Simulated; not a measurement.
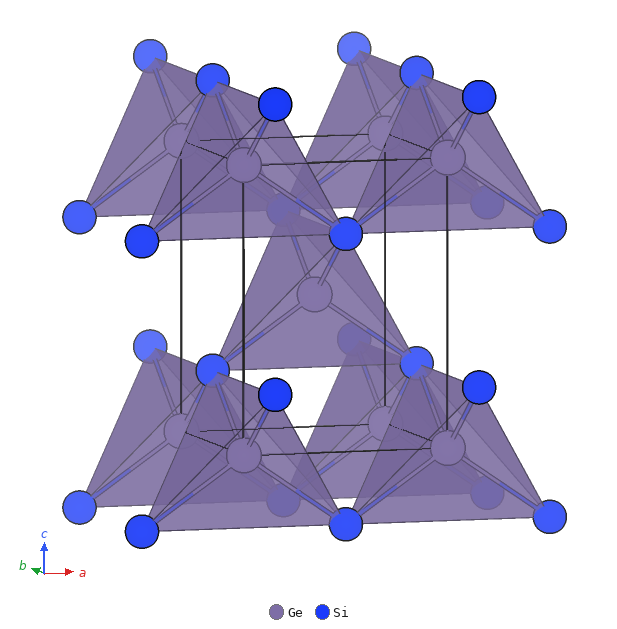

Polyhedral drawing of the structure, looking slightly off an axis. Atoms at the boundary of the conventional unit cell (the box) are drawn once for each face, edge or corner they touch. A few atoms beyond the faces are included.

SiGe, space group I-4m2 (No. 119), a = 4.044 Å, b = 4.044 Å, c = 5.545 Å, α = 90.00°, β = 90.00°, γ = 90.00°. The cell started as a structure type filled with these elements by a generator (whether the compound takes this form wasn't checked). The cell was then strained or its atoms displaced on purpose. The program was used for an electronic-structure calculation on it.

This one geometry was computed with an electronic-structure code (DFT, plane waves, PAW) at three levels of theory: r2SCAN, HSE06 and PBE. It was relaxed with r2SCAN and then strained.

### Which level gives the highest pressure at this volume, and what does that say about its equilibrium volume?

Highest: PBE (-2.3 GPa), which points to the largest equilibrium volume. Lowest, with the smallest volume: r2SCAN (-4.5 GPa) and HSE06 (-4.4 GPa). Levels within 0.5 GPa of each other can't be told apart.

### How does the band gap change with the level of theory?

PBE: a gap of 0.34 eV, indirect; r2SCAN: a gap of 0.52 eV, indirect; HSE06: a gap of 0.85 eV, indirect.

### Collect the results in a table.

| level | cutoff (eV) | k-mesh of the run's cell | gap (eV) | pressure (GPa) |
| --- | --- | --- | --- | --- |
| r2SCAN | 500 | 8×8×8 | 0.52 | -4.5 |
| HSE06 | 420 | 6×6×6 | 0.85 | -4.4 |
| PBE | 420 | 8×8×8 | 0.34 | -2.3 |

Gaps are taken on the k-mesh, the band path or extra points of each run.

Wall-clock times with 2 atoms in the input: PBE single point, 1.4 s; r2SCAN single point, 2.8 s; HSE06 single point, 42 s. They ran on 4 threads (processor not recorded). Launch command: `dft run input.yaml --threads 4 --pin off --max-ram 3686MiB --backend cpu --events-out ev --progress --plain --runs-dir out`. The times give a sense of scale, and aren't a controlled comparison. The program was a development build.
